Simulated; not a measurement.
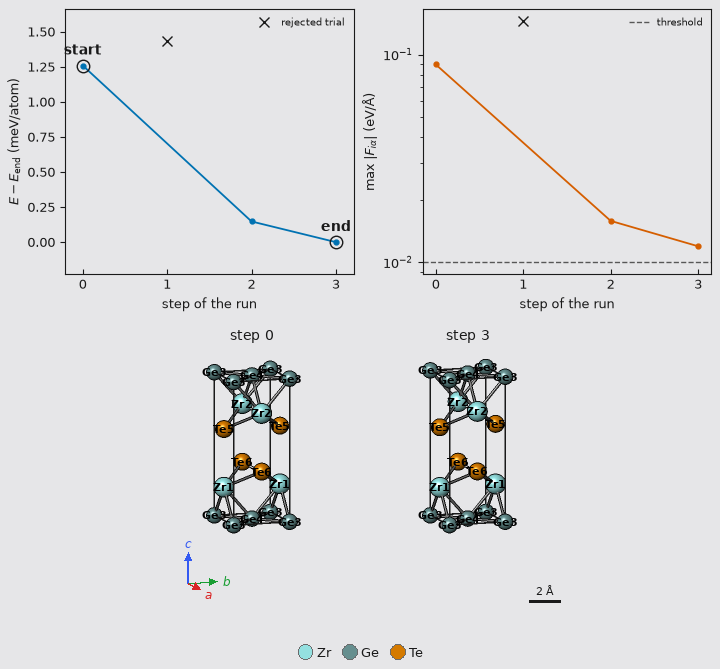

First and last geometry of a relaxation of crystalline ZrGeTe (built on the PbFCl type), with the history of the run. The picture is a ball-and-stick view of the cell of the calculation, seen slightly off an axis.

Case: volume × 1.020.

These are results of an electronic-structure code, DFT PBE, spin-orbit coupling, plane waves, PAW, not measurements. (plane-wave cutoff 420 eV; k-point mesh 8 × 8 × 4; occupations gaussian; smearing width 0.05 eV; spin-orbit; cell relaxed at fixed volume; force threshold 0.01 eV/Å; at most 40 steps)

Q: Read the history and describe the run.

A: The run was cut off at its time limit before the relaxation converged, so the last structure is only a point on the way. The largest moves relative to the cell, 0.039 Å, are those of Te5 and Te6. Te5 goes along +c. Largest moves by element: Te 0.039 Å, Zr 0.038 Å. Ge stays in place. The drawn cell changes at constant volume: a = b 3.837 → 3.813 Å (−0.6 %), c 9.423 → 9.544 Å (+1.3 %). Among the contacts that change: Ge3–Ge4 2.714 → 2.696 Å, Zr1–Ge3 2.902 → 2.886 Å, Zr1–Te6 2.984 → 2.974 Å. The space group stays P4/nmm (No. 129). The energy falls by 1.3 meV per atom in 2 accepted moves (3 points after the start). Largest force component: 0.09 eV/Å at the start, 0.012 eV/Å at the end. The pressure goes from −1.66 to −0.71 GPa. The line search rejected the trial step at point 1 of the run. Cost: 2.8 min on 4 threads of Arm Neoverse V2, on a shared host, peak memory 1.8 GiB.

| step | E − E(0), meV/atom | largest force component, eV/Å | pressure, GPa | note |
| --- | --- | --- | --- | --- |
| 0 | 0.00 | 0.0896 | -1.66 |  |
| 1 | 0.18 | 0.1454 | -0.53 | rejected |
| 2 | -1.11 | 0.0158 | -1.03 |  |
| 3 | -1.26 | 0.0119 | -0.71 |  |

Limits of the set-up: layers or molecules are held without a dispersion correction, so their spacing is unreliable.
